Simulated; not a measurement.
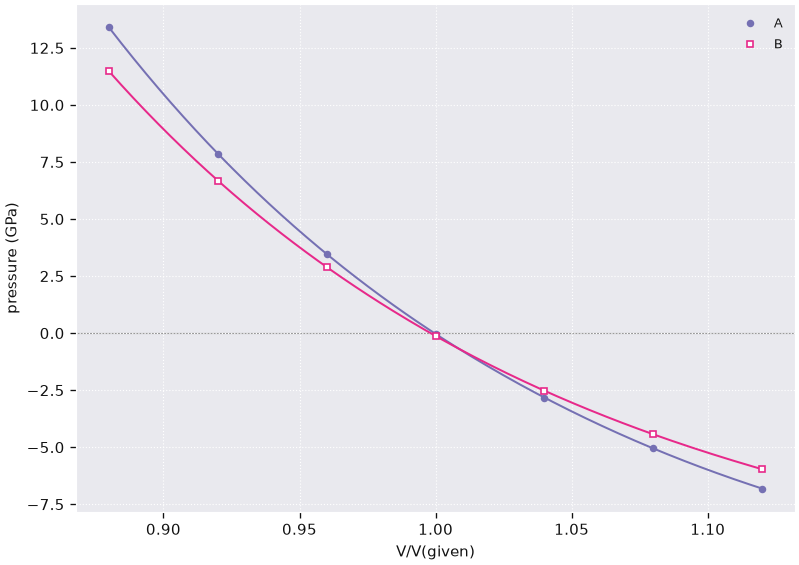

The plot gives the computed pressure against V/V(given), with one curve for each functional, for Ge (space group Pm-3m). The labels are replaced by letters. In alphabetical order the cases are: PBE; r2SCAN.

Computed with an electronic-structure code: plane-wave DFT, scalar-relativistic PAW made under PBE with cores redone for the functional, no dispersion; the given relaxed cell is scaled uniformly, energy at zero smearing counts from the unscaled cell, pressure at the given Fermi-Dirac smearing is positive in compression. All runs: no spin polarisation.

smearing width 0.1 eV; k mesh 13×13×13.

### Which letter stands for which functional?

A: r2SCAN; B: PBE.

Time and hardware: 14 timed runs behind this took 1.9 to 6.6 s of wall time each (median 3 s), on one thread of Intel Xeon Platinum 8259CL (Skylake/Cascade Lake). The hosts were shared with other jobs. The program was a development build.
